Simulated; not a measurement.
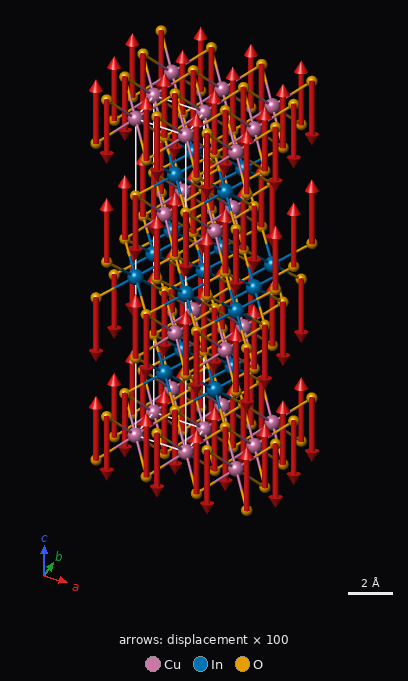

This is a relaxation of a crystal of InCuO2 (a generated structure, set up in R-3m). The starting structure is drawn; red arrows show the displacements (the part carried along by the change of the cell is left out), 100 times their true length.

Style: ball-and-stick. Shown: the conventional cell (3 times the calculation's cell), repeated 2 × 2 × 1 with one cell outlined, from a free direction. Lengths and directions refer to the drawn axes.

All numbers below come from DFT, PBEsol, plane waves, PAW. (plane-wave cutoff 420 eV; k-point mesh 8 × 8 × 8; occupations fermi dirac; smearing width 0.02 eV; no spin polarisation; cell and atoms relaxed; force threshold 0.005 eV/Å)

Describe the change and its energy.

Answer. The largest moves relative to the cell, 0.032 Å, are those of O atoms. In and Cu stay in place. The drawn cell changes as follows: a = b 3.283 → 3.247 Å (−1.1 %), c 15.577 → 15.075 Å (−3.2 %); the volume changes by −5.3 %. Near-neighbour distances that change, for instance: Cu–O 2.350 → 2.288 Å, In–O 2.247 → 2.226 Å. The space group stays R-3m (No. 166). The energy falls by 13.7 meV per atom in 4 accepted moves (6 points after the start). Largest force component: 0.03 eV/Å at the start, 0.0011 eV/Å at the end. The pressure goes from −6.61 to 0.01 GPa. The SCF was repeated twice at an unchanged geometry on a basis and grid sized afresh for the cell, which shifted the energy by 2.0 meV per atom at most. The run took about 40 core-seconds on a shared host.
